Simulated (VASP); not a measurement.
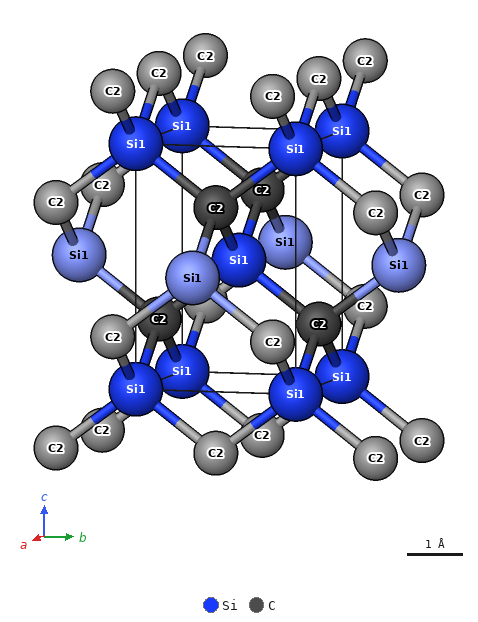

Fig. 1: The structure (ball-and-stick view of the cell 2 times as large as that of the calculation, set on its symmetry axes, seen slightly off an axis; neighbours outside the cell are drawn fainter; atoms are numbered from 1 in the order of the input).

# Two runs on SiC

System: SiC (I-4m2, 2 atoms in the cell).
Method of the first run: DFT, r2SCAN, plane waves, PAW (VASP 6.6.1).

The structure was built on a prototype by a generator. The geometry comes from this level: r2SCAN (a point of a series of strains). 

**INCAR, the first run**
```
ENCUT = 520.000000
SIGMA = 0.010000
EDIFF = 1.00e-07
ALGO = Normal
METAGGA = R2SCAN
PREC = Accurate
IBRION = -1
ISIF = 2
ISMEAR = 0
NBANDS = 11
NELM = 120
NSW = 0
LASPH = .TRUE.
LCHARG = .FALSE.
LWAVE = .FALSE.
LREAL = .FALSE.
```

**KPOINTS, the first run**
```
KPOINTS created by Atomic Simulation Environment
0
Gamma
10 10 10
0 0 0
```

**KPOINTS_OPT, the first run**
```
special points
7
Reciprocal
0.0000000000 0.0000000000 0.0000000000 1
-0.5000000000 -0.5000000000 0.0000000000 1
-0.3750000000 -0.3750000000 0.2500000000 1
-0.3750000000 0.0000000000 0.3750000000 1
0.0000000000 0.0000000000 0.5000000000 1
-0.5000000000 -0.2500000000 0.2500000000 1
0.0000000000 0.5000000000 0.5000000000 1
```

**POSCAR, the first run**
```
Si C
 1.0000000000000000
     0.0000000000000000    2.1780523449999998    2.2869549621999998
     2.1780523449999998    0.0000000000000000    2.2869549621999998
     2.1780523449999998    2.1780523449999998    0.0000000000000000
 Si  C
   1   1
Cartesian
  0.0000000000000000  0.0000000000000000  0.0000000000000000
  1.0890261724999997  1.0890261724999997  1.1434774810999999
```

Launched with:
```bash
mpirun -np 1 vasp_std
```

Hardware: 1 CPU thread, shared host.

**OSZICAR and lines of OUTCAR (the first run)**
```
N       E                     dE             d eps       ncg     rms          rms(c)
DAV:   1    -0.104683221533E+01   -0.10468E+01   -0.40447E+03  2311   0.629E+02
DAV:   2    -0.215345414926E+02   -0.20488E+02   -0.19715E+02  2850   0.113E+02
DAV:   3    -0.221746168359E+02   -0.64008E+00   -0.63887E+00  2754   0.165E+01
DAV:   4    -0.221771985345E+02   -0.25817E-02   -0.25816E-02  2600   0.134E+00
DAV:   5    -0.221772102332E+02   -0.11699E-04   -0.11699E-04  2785   0.852E-02    0.868E+00
DAV:   6    -0.192118253194E+02    0.29654E+01   -0.49260E+00  2511   0.103E+01    0.476E+00
DAV:   7    -0.192504666592E+02   -0.38641E-01   -0.44434E-01  2746   0.388E+00    0.235E+00
DAV:   8    -0.192606568324E+02   -0.10190E-01   -0.19794E-02  2454   0.107E+00    0.148E-01
DAV:   9    -0.192609713765E+02   -0.31454E-03   -0.48935E-04  3188   0.187E-01    0.123E-01
DAV:  10    -0.192610624901E+02   -0.91114E-04   -0.80531E-05  2496   0.768E-02    0.129E-02
DAV:  11    -0.192610605791E+02    0.19111E-05   -0.30054E-06  2880   0.105E-02    0.399E-03
DAV:  12    -0.192610606962E+02   -0.11711E-06   -0.12564E-07  2607   0.315E-03    0.657E-04
DAV:  13    -0.192610606482E+02    0.47937E-07   -0.55127E-09  1470   0.446E-04
   1 F= -.19261061E+02 E0= -.19261061E+02  d E =-.815659-102
       N       E                     dE             ncg
DAV:   1     0.194736948434E+04   -0.18704E+04      162
DAV:   2     0.180901488351E+04   -0.13835E+03      191
DAV:   3     0.180571791302E+04   -0.32970E+01      204
DAV:   4     0.180570727500E+04   -0.10638E-01      181
DAV:   5     0.180570722847E+04   -0.46526E-04      204
DAV:   6     0.180570722816E+04   -0.30504E-06      189
DAV:   7     0.180570722816E+04   -0.22460E-08      204
[... from OUTCAR:]
   NELECT =       8.0000    total number of electrons
 E-fermi :   7.7430
  free  energy   TOTEN  =       -19.2610606482 eV
  energy  without entropy=      -19.2610606482  energy(sigma->0) =      -19.26106065
```

For the second run the input was changed thus:
```diff
-SIGMA = 0.010000
+SIGMA = 0.020000
-ALGO = Normal
-METAGGA = R2SCAN
+GGA = PE
-ISMEAR = 0
+ISMEAR = -1
-LCHARG = .FALSE.
+LCHARG = .TRUE.
+LELF = .TRUE.
```

What does this change do to the results?

The total energies belong to different methods, so their difference says nothing on which is more stable or more accurate. The gap on the mesh goes from 1.49 to 1.15 eV. The pressure goes from −10.32 to −6.66 GPa. The functional changes from R2SCAN to PBE. The number of SCF iterations is the same.

**OSZICAR and lines of OUTCAR (the second run)**
```
N       E                     dE             d eps       ncg     rms          rms(c)
DAV:   1     0.385547135731E+01    0.38555E+01   -0.39129E+03  2311   0.610E+02
DAV:   2    -0.160997025371E+02   -0.19955E+02   -0.19193E+02  2850   0.110E+02
DAV:   3    -0.167401688397E+02   -0.64047E+00   -0.63926E+00  2748   0.163E+01
DAV:   4    -0.167428337584E+02   -0.26649E-02   -0.26648E-02  2600   0.133E+00
DAV:   5    -0.167428462612E+02   -0.12503E-04   -0.12503E-04  2776   0.858E-02    0.833E+00
DAV:   6    -0.150596140471E+02    0.16832E+01   -0.64104E+00  2496   0.111E+01    0.364E+00
DAV:   7    -0.150243834512E+02    0.35231E-01   -0.32904E-01  2694   0.332E+00    0.170E+00
DAV:   8    -0.150170277013E+02    0.73557E-02   -0.19549E-02  2574   0.928E-01    0.171E-01
DAV:   9    -0.150171115873E+02   -0.83886E-04   -0.17832E-03  2825   0.234E-01    0.110E-01
DAV:  10    -0.150172292157E+02   -0.11763E-03   -0.26689E-04  2543   0.975E-02    0.265E-02
DAV:  11    -0.150172317874E+02   -0.25717E-05   -0.49757E-05  2691   0.357E-02    0.702E-03
DAV:  12    -0.150172322629E+02   -0.47543E-06   -0.23585E-06  2628   0.905E-03    0.120E-03
DAV:  13    -0.150172322803E+02   -0.17436E-07   -0.13894E-07  2581   0.236E-03
   1 F= -.15017232E+02 E0= -.15017232E+02  d E =-.808418E-11
       N       E                     dE             ncg
DAV:   1     0.196378924495E+04   -0.18540E+04      162
DAV:   2     0.183199203220E+04   -0.13180E+03      191
DAV:   3     0.182874987885E+04   -0.32422E+01      204
DAV:   4     0.182873939982E+04   -0.10479E-01      178
DAV:   5     0.182873935269E+04   -0.47129E-04      204
DAV:   6     0.182873935236E+04   -0.32777E-06      189
DAV:   7     0.182873935236E+04   -0.28540E-08      204
[... from OUTCAR:]
   NELECT =       8.0000    total number of electrons
 E-fermi :   8.0983
  free  energy   TOTEN  =       -15.0172322803 eV
  energy  without entropy=      -15.0172322803  energy(sigma->0) =      -15.01723228
```

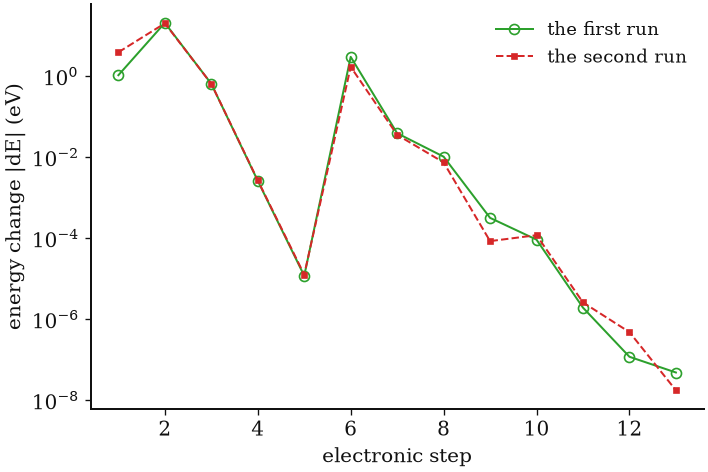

Fig. 2: Convergence of the two runs: energy change |dE| against the electronic step. The first run takes 13 steps in all, and the second run takes 13.

**The two runs side by side**

```csv
quantity,the first run,the second run
outcome,converged,converged
free energy per atom (eV),−9.6305,−7.5086
gap on the mesh (eV),1.49,1.15
pressure (GPa),−10.32,−6.66
largest force (eV/Å),0.000,0.000
SCF iterations,13,13
irreducible k-points,102,102
```

Wall-clock times with 2 atoms in the input: PBE single point, 13 s; r2SCAN single point, 44 s. They ran on one MPI rank of Intel Xeon Platinum 8488C. The times give a sense of scale, and aren't a controlled comparison. The machines were shared with other jobs, which can slow a run.
